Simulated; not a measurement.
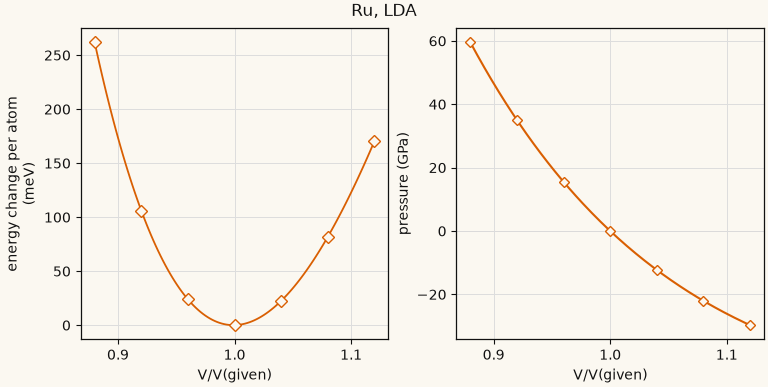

Figure. Energy change per atom and pressure against V/V(given) for Ru, space group P6/mmm (No. 191).

V(given) is 13.41 Å³/atom.

A third-order Birch–Murnaghan fit gives V0 = 13.39 Å³/atom, B0 = 346 GPa and B′ = 4.7. The energy change per atom is 262 meV at V/V(given) 0.88 and 170 meV at 1.12; the lowest computed point is at V/V(given) 1.00 (0 meV). The pressure falls from 59.54 GPa at V/V(given) 0.88 to −29.73 GPa at 1.12, and changes sign near 1.00.

How it was computed, with an electronic-structure code: plane-wave DFT, scalar-relativistic PAW made under PBE with cores redone for the functional, no dispersion; the given relaxed cell is scaled uniformly, energy at zero smearing counts from the unscaled cell, pressure at the given Fermi-Dirac smearing is positive in compression. Level: LDA, no spin polarisation.

- wave cutoff: 420 eV
- smearing width: 0.1 eV
- k mesh: 10×10×13

Cell as given: a = 4.199 Å, b = 4.199 Å, c = 2.634 Å, α = 90.00°, β = 90.00°, γ = 120.00°; 3 atoms.

Cost: 7 timed runs behind this (inputs of 3 atoms) needed 2.7 to 4.5 s of wall time each (median 3.9 s), on 2 threads (processor not recorded). The program was a development build.
